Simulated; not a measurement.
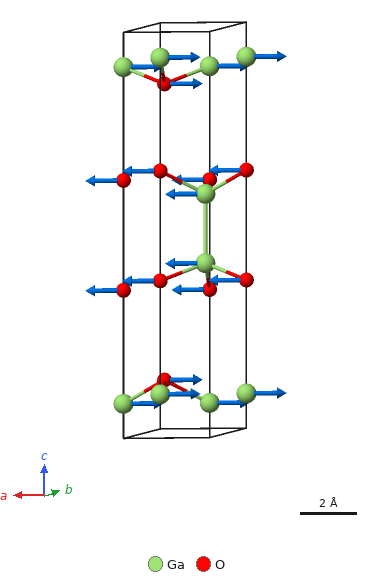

Lattice vibrations of solid GaO (a generated structure), space group P-6m2 (No. 187), at the zone centre. The optical levels lie at 11 (×2), 14, 75 (×2), 75 (×2), 196, 197, 417, 452 (×8), 477, 489, 490 cm⁻¹. One mode is drawn. The blue arrows give the relative displacements of the atoms. Style: ball-and-stick. Shown: the cell of the calculation, from a free direction.

Theory: DFT PBE, scalar-relativistic, plane waves, PAW. Settings: plane-wave cutoff 420 eV; k-point mesh 12 × 12 × 2; occupations fixed; no spin polarisation.

Frequencies are those without the non-analytic (LO–TO) term.

Question: To which level does it belong?

Answer: The level at 11 cm⁻¹. This is the E′ mode (doubly degenerate; one member of the set is drawn), the lowest optical level, infrared- and Raman-active by symmetry. Whole layers move rigidly against one another; the kinetic energy is shared as Ga 81 %, O 19 %. The frequency is so near zero that its sign isn't certain.

Limits of the set-up: without a dispersion correction the spacing of layers or molecules that only dispersion holds together is unreliable.

Time and hardware: a run of the PBE phonon calculation behind this took 3.8 min (wall time) on 2 threads of Intel Xeon 6975P-C (Granite Rapids), with a peak memory of 2.2 GiB. Command: `dft run input.yaml --threads 2 --pin off --max-ram 6144MiB --backend cpu --events-out ev --progress --plain --runs-dir out`. The host was shared, and the program was a development build.
